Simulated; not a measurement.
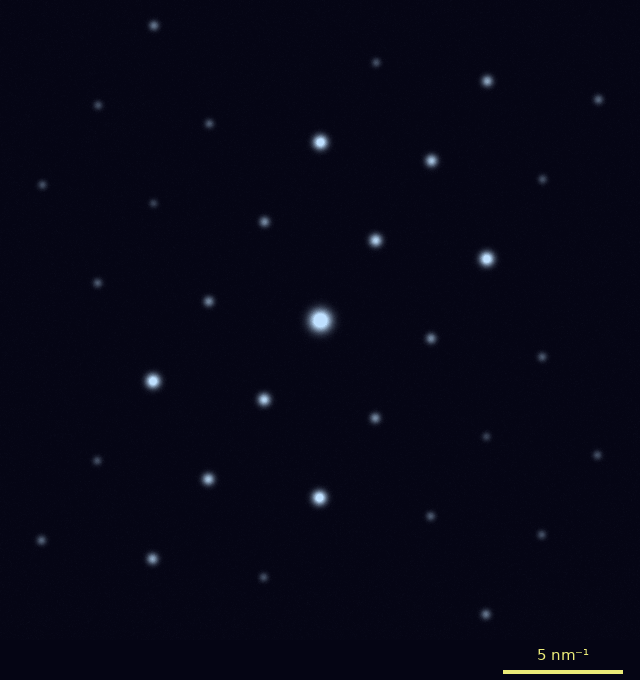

The pattern is a kinematic simulation for 200 kV electrons (no multiple scattering; isotropic B = 0.5 Å²).

Phase: B, space group R-3m (No. 166), a = 4.876 Å, c = 12.500 Å (hexagonal axes). Structure: coordinates from a relaxation with the program, DFT PBEsol, scalar-relativistic, plane waves, PAW.

```
B
1.0
     4.87612    0.00000    0.00000
    -2.43806    4.22284    0.00000
     0.00000    0.00000   12.49972
B
36
Direct
  0.11893 0.88107 0.89169
  0.11893 0.23786 0.89169
  0.76214 0.88107 0.89169
  0.21441 0.78559 0.77498
  0.21441 0.42881 0.77498
  0.57119 0.78559 0.77498
  0.53058 0.46942 0.69103
  0.53058 0.06115 0.69103
  0.93885 0.46942 0.69103
  0.80276 0.19724 0.97564
  0.80276 0.60551 0.97564
  0.39449 0.19724 0.97564
  0.78559 0.21441 0.22502
  0.78559 0.57119 0.22502
  0.42881 0.21441 0.22502
  0.88107 0.11893 0.10831
  0.88107 0.76214 0.10831
  0.23786 0.11893 0.10831
  0.19724 0.80276 0.02436
  0.19724 0.39449 0.02436
  0.60551 0.80276 0.02436
  0.46942 0.53058 0.30897
  0.46942 0.93885 0.30897
  0.06115 0.53058 0.30897
  0.45226 0.54774 0.55835
  0.45226 0.90452 0.55835
  0.09548 0.54774 0.55835
  0.54774 0.45226 0.44165
  0.54774 0.09548 0.44165
  0.90452 0.45226 0.44165
  0.86391 0.13609 0.35769
  0.86391 0.72782 0.35769
  0.27218 0.13609 0.35769
  0.13609 0.86391 0.64231
  0.13609 0.27218 0.64231
  0.72782 0.86391 0.64231
```

> Measure the pattern against the scale bar and name the zone.

The spots form a centred rectangular net whose two shortest vectors correspond to d = 2.44 Å and 2.10 Å, 64.4° apart. They index as 2 -1 0 and 1 1 -3, so the zone axis is [121] (or an equivalent direction of <121>).

> Which reflections of this zone are missing, and why?

The lattice centring (R) removes all reflections that break −h + k + l = 3n; reflections such as 4 -5 6, 4 1 -6 are allowed by the space group alone, but for these atoms absent or too weak to see.

> List the strongest reflections.

Strongest reflections with d > 0.80 Å, one of each family (|F|² from tabulated Gaussian fits of the electron scattering factors, times a small damping for the curvature of the Ewald sphere):

```tsv
hkl	d (Å)	I (strongest = 100)
3 0 -3	1.334	100
2 -1 0	2.438	41
4 -2 0	1.219	30
6 -3 0	0.813	17
1 1 -3	2.104	8
2 2 -6	1.052	2
```

The PBEsol cell relaxation behind this (12 atoms in its input) took 6.7 s of wall time on 4 threads (processor not recorded). The program was a development build.
